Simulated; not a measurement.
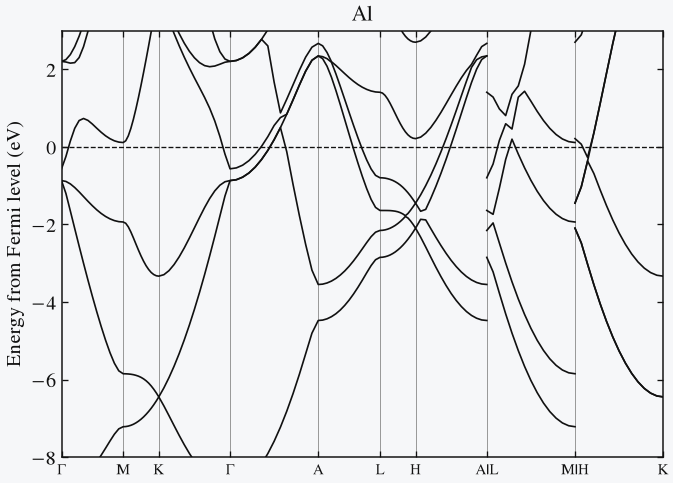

Band structure. Energies are counted from the Fermi level.

Which Bravais lattice do the labels of the path belong to?

A hexagonal (primitive) lattice: the path Γ–M–K–Γ–A–L–H–A|L–M|H–K runs through the special points of its Brillouin zone.

The material is Al, space group P6/mmm (No. 191), 2 atoms in the cell.

Computed with an electronic-structure code: DFT PBE, scalar-relativistic, plane waves, PAW, no spin polarisation, 15×15×20 k mesh, 420 eV cutoff.

Does this material conduct, going by its bands?

A metal: 4 bands cross the Fermi level along this path.

The structure is an invented one, so it need not be a known or stable phase.

The PBE single point behind this (2 atoms in its input) took 19 s of wall time on one thread of Intel Xeon Platinum 8488C (Sapphire Rapids), with a peak memory of 0.53 GiB. The host was shared, and the program was a development build.
